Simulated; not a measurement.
# RbYbSe$_{2}$: single-point calculation (part 1 of 3)

The run: single-point calculation of RbYbSe$_{2}$ (R-3m, 4 atoms in the cell). Method and program: DFT PBE+U, scalar-relativistic, plane waves, PAW, Ueff = 4 eV on Yb atom 2 f, spin-polarised.

The structure was built on a prototype by a generator; it need not be a known phase. It belongs to a series of runs on one base structure; here: random orbitals: harmonics, high filling. Figures and captions count atoms from 1; the log counts them from 0 in places.

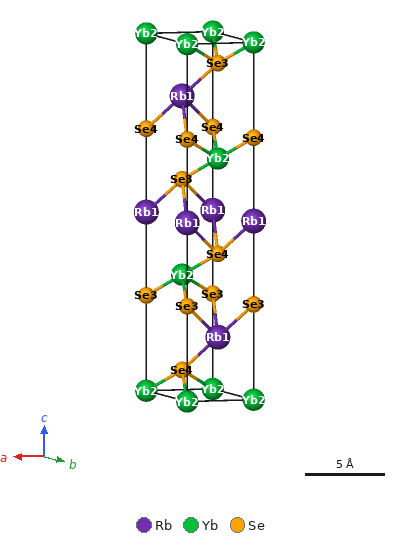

**Figure 1.** The input geometry (ball-and-stick view of the cell 3 times as large as that of the calculation, set on its symmetry axes, seen at an oblique angle; atoms are numbered from 1 in the order of the input).

## The input
```yaml
crystal:
  lattice:
    - [2.13138273, 1.23055439, 7.73773264]
    - [-2.13138273, 1.23055439, 7.73773264]
    - [0.0, -2.46110878, 7.73773264]
  atoms:
    - { symbol: Rb, position: [0.5, 0.5, 0.5] }
    - { symbol: Yb, position: [0.0, 0.0, 0.0], spin: 1.0 }
    - { symbol: Se, position: [0.2667, 0.2667, 0.2667] }
    - { symbol: Se, position: [0.7333, 0.7333, 0.7333] }
basis:
  ecutwfc: 420
  ecutrho_ratio: 4
kpoints:
  mp_grid: { grid: [5, 5, 5] }
hamiltonian:
  xc: pbe
  hubbard:
    sites:
      - { site: 1, l: f, u_eff: 4.0, starting_ns: [{ spin: up, occupation_matrix: s1up }, { spin: down, occupation_matrix: s1down }] }
    occupation_matrices:
      s1up:
        matrix:
          - [0.97, 0.0, 0.0, 0.0, 0.0, 0.0, 0.0]
          - [0.0, 0.97, 0.0, 0.0, 0.0, 0.0, 0.0]
          - [0.0, 0.0, 0.97, 0.0, 0.0, 0.0, 0.0]
          - [0.0, 0.0, 0.0, 0.97, 0.0, 0.0, 0.0]
          - [0.0, 0.0, 0.0, 0.0, 0.97, 0.0, 0.0]
          - [0.0, 0.0, 0.0, 0.0, 0.0, 0.97, 0.0]
          - [0.0, 0.0, 0.0, 0.0, 0.0, 0.0, 0.97]
      s1down:
        matrix:
          - [0.97, 0.0, 0.0, 0.0, 0.0, 0.0, 0.0]
          - [0.0, 0.97, 0.0, 0.0, 0.0, 0.0, 0.0]
          - [0.0, 0.0, 0.97, 0.0, 0.0, 0.0, 0.0]
          - [0.0, 0.0, 0.0, 0.97, 0.0, 0.0, 0.0]
          - [0.0, 0.0, 0.0, 0.0, 0.97, 0.0, 0.0]
          - [0.0, 0.0, 0.0, 0.0, 0.0, 0.97, 0.0]
          - [0.0, 0.0, 0.0, 0.0, 0.0, 0.0, 0.02]
    ns_hold: { iters: 12 }
scf:
  occupations: { method: gaussian, width: 0.05 }
  lower_state_search: "off"
  max_iter: 150
output:
  forces: true
  stress: true
  eigenvalues: true
  populations: true
  hubbard: { sites: [{ site: 1, l: f }] }
  write_density: true
  write_potential: true
  elf: true
  volumetric_format: npy
magnetization:
  spin_polarized: true
```

Launched with:
```bash
dft run input.yaml --threads 4 --pin off --max-ram 6144MiB --backend cpu --events-out ev --progress --plain --runs-dir out
```

## The program's output
```
basis.fft_grid_basis auto: the FFT boxes are laid along the combinations [[1, -1, 0], [0, 1, 0], [0, -1, 1]] of the cell's own vectors, 4.263, 8.120 and 4.263 Å long. The dense box has 30×60×30 points. Along the cell's own vectors, as sized, it would have 60×60×60, 4.00 times as many. Of the 12 symmetry operations that the crystal satisfies within crystal.symmetry.tolerance (time reversal apart; of a slab, those that keep its plane) the dense box along the cell's own vectors carries 12, and the one as laid loses 8 of those. basis.fft_grid_basis: typed keeps the cell's own vectors: state it where this run's energies or levels are differenced outside the engine with another run's, or held beside a run that keeps those vectors. Those combinations have planes normal to reciprocal vector 3, as the cell's own vectors have. Each planar average written beside output.write_density, output.write_potential has a row for each plane of the box: 30. The volumetric files lie along those combinations, not along the cell's own vectors: a cube or XSF file states them, and fields.json those of NumPy files.
Rb: projections on atomic orbitals take those of the free atom [Ar 3d10] 4s2 4p6 5s1, of charge +0.00 (hamiltonian.pseudopotentials.projection_atoms); the dataset's partial waves leave at most 2.5e-6 of an orbital's norm unspanned inside its sphere
Yb: projections on atomic orbitals take those of the free atom [Kr 4d10] 4f14 5s2 5p6 5d0 6s2, of charge +0.00 (hamiltonian.pseudopotentials.projection_atoms); the dataset's partial waves leave at most 1.5e-4 of an orbital's norm unspanned inside its sphere
Se: projections on atomic orbitals take those of the free atom [Ar] 3d10 4s2 4p4, of charge +0.00 (hamiltonian.pseudopotentials.projection_atoms); the dataset's partial waves leave at most 2.3e-6 of an orbital's norm unspanned inside its sphere
Engine: dft, x86_64-unknown-linux-gnu
Pseudopotentials: kind: paw
Pseudopotential: Rb, paw, valence charge 9, recommended cutoff 420 eV (normal), Rb.paw
Pseudopotential: Yb, paw, valence charge 24, recommended cutoff 420 eV (normal), Yb.paw
Pseudopotential: Se, paw, valence charge 16, recommended cutoff 420 eV (normal), Se.paw
Functional definition: PBE
  parameter kappa = 0.804
  parameter beta = 0.06672455060314922
  exchange = pbe_x(kappa = kappa, mu = beta*pi^2/3)
  correlation = pbe_c(beta = beta)
Crystal: 4 atoms, lattice volume = 121.766 Å³
Basis set: ecut = 420 eV, 2365 PW (Γ), FFT grids on a1−a2, a2, −a2+a3, exchange–correlation on 60×120×60 points (8 copies of the dense FFT grid, shifted against one another)
Bands: 40, of which v1, the nominal top of the filled ones, is band 33 counted from 1 (32 counted from 0)
Symmetry: 12 space group operations
Space group: R-3m (ITA 166), of the structure as read, at distance tolerance 5.0e-5 Å
Magnetic group: BNS 166.97 (UNI 1327), of the structure as read, at distance tolerance 5.0e-5 Å
k-points: 19 of 125
Non-local potential: Rb, projectors of the file, l = 0: 3, l = 1: 2, l = 2: 2
Non-local potential: Yb, projectors of the file, l = 0: 3, l = 1: 2, l = 2: 2, l = 3: 3
Non-local potential: Se, projectors of the file, l = 0: 2, l = 1: 2, l = 2: 3, l = 3: 1
PAW form: soft (Blöchl's): semilocal exchange-correlation on the pseudo side does not see the compensation charge
PAW one-centre angular grid: Rb, 110 points (default); XC on 64 Gauss nodes
PAW one-centre angular grid: Yb, 590 points (default); XC on 64 Gauss nodes
PAW one-centre angular grid: Se, 590 points (default); XC on 64 Gauss nodes
Initial density: superposition of atomic densities (chi_scale 0.1, normalization cell, long waves kept (reshape's long-wave potential 0.15 eV rms))
Starting moments: Σ|m| = 1 μB on 1 of 4 sites
Initial wavefunctions: pseudopotential atomic-orbital guess
Functional: x = pbe(κ = 0.804, μ = 0.2195149727645171), c = pbe(β = 0.06672455060314922)
```

Timing: the run behind this (4 atoms in its input) took 5.8 s (wall time) on 4 threads of AMD EPYC 9R45 (Zen 5), with a peak memory of 0.71 GiB. The host was shared, so the time is rough. The program was a development build.
